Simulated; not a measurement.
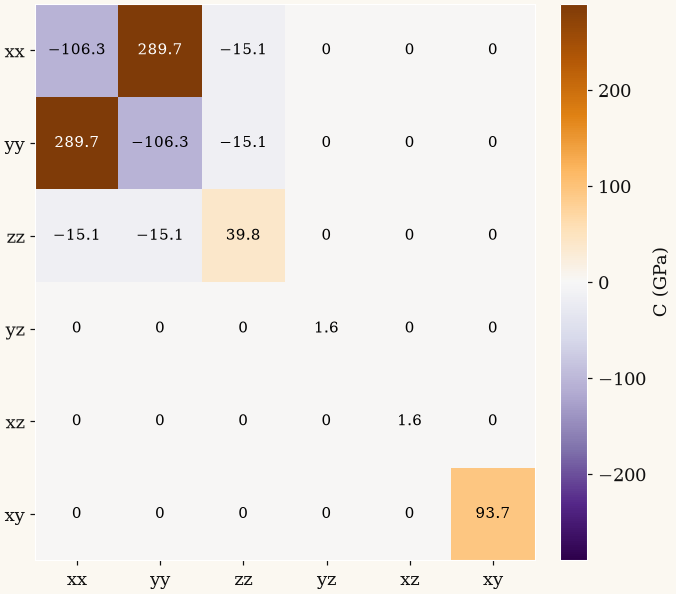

Stiffness matrix in Voigt order for SrO, space group P4/nmm (No. 129) (cell built by us, not taken from a database).

Its least eigenvalue is negative (−396 GPa), so the crystal is mechanically unstable.

Calculation: plane-wave density functional theory, PAW datasets, Gaussian smearing 0.05 eV: elastic constants from the stress of strained cells with relaxed atoms, Voigt order in the Cartesian frame of the cell vectors, engineering shear strains. Level: PBE, no spin polarisation.

| setting | value |
| --- | --- |
| PAW set | soft_2 |
| wave cutoff | 420 eV |
| k mesh | 8×8×10 |

The given structure:
```yaml
crystal:
  lattice:
    - [4.48637, 0.00000, 0.00000]
    - [0.00000, 4.48637, 0.00000]
    - [0.00000, 0.00000, 3.59663]
  atoms:
    - { symbol: Sr, position: [0.50000, 0.00000, 0.27037] }
    - { symbol: Sr, position: [0.00000, 0.50000, 0.72963] }
    - { symbol: O, position: [0.00000, 0.00000, 0.00000] }
    - { symbol: O, position: [0.50000, 0.50000, 0.00000] }
```

Caveats: bulk modulus differs from the equation of state by over a tenth.

Run time: the PBE elastic-constant run behind this (4 atoms in its input) took 3.6 min of wall time on 2 threads of Arm Neoverse V1, with a peak memory of 0.54 GiB. Command: `dft run input.yaml --threads 2 --pin off --max-ram 2662MiB --backend cpu --events-out ev --progress --plain --runs-dir out`. The host was shared, and the program was a development build.
